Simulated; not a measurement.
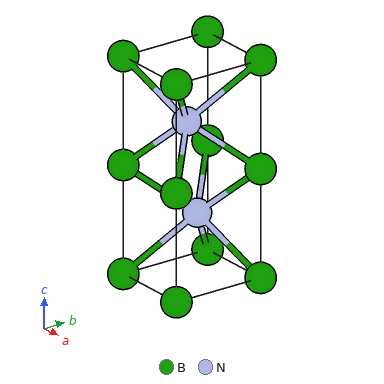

System: BN, space group P6_3/mmc (No. 194) (cell built by us, not taken from a database). The picture shows the conventional cell.

Structure:
```yaml
crystal:
  lattice:
    - [2.48327, 0.00000, 0.00000]
    - [-1.24163, 2.15057, 0.00000]
    - [0.00000, 0.00000, 4.00411]
  atoms:
    - { symbol: B, position: [0.00000, 0.00000, 0.00000] }
    - { symbol: B, position: [0.00000, 0.00000, 0.50000] }
    - { symbol: N, position: [0.33333, 0.66667, 0.25000] }
    - { symbol: N, position: [0.66667, 0.33333, 0.75000] }
```

Computed with an electronic-structure code: perturbation theory at the zone centre of a relaxed insulator, optical modes (intensities summed over a level), dielectric tensors and Born charges, a negative frequency is imaginary, spin-unpolarised plane waves. Level: PBEsol.

| setting | value |
| --- | --- |
| periodic directions | 3 |
| potentials | PAW |
| wave cutoff | 420 eV |
| k mesh | 9×9×6 |

Predict the infrared spectrum of the zone-centre phonons.

Three modes are imaginary, the softest at 736.0i cm⁻¹, so the structure is dynamically unstable. The strongest infrared line is at 137.3 cm⁻¹, the only infrared-active level among the modes of real frequency.

```
frequency (cm⁻¹)  degeneracy  infrared ((debye/Å)²/amu)
          -736.0           1                        120
          -519.1           2                          0
           137.3           2                        169
           599.0           2                          0
           886.7           1                          0
          1116.6           1                          0
```

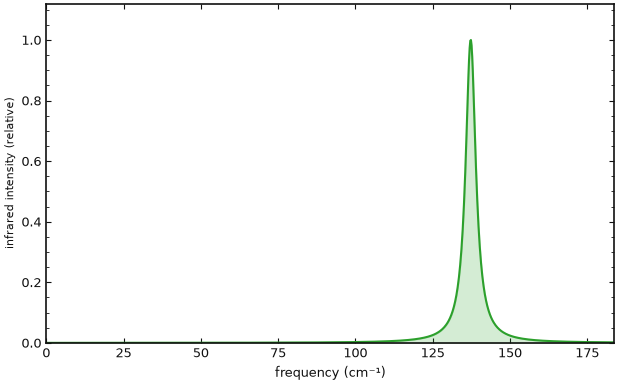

Lines are broadened by Lorentzians of 4 cm⁻¹ full width; the spectrum is scaled to its strongest line. These are zero-field (TO) frequencies; inactive modes don't show. Modes with imaginary frequency are left out of the spectrum.

Limits of the calculation: response not fully shown to be converged on the k mesh.

Run time: the PBEsol phonon run behind this took 12 s of wall time on 4 threads of Arm Neoverse V2, with a peak memory of 0.47 GiB. The command was `dft run input.yaml --threads 4 --pin off --max-ram 7372MiB --backend cpu --events-out ev --progress --plain --runs-dir out`. The host was shared, and the program was a development build.
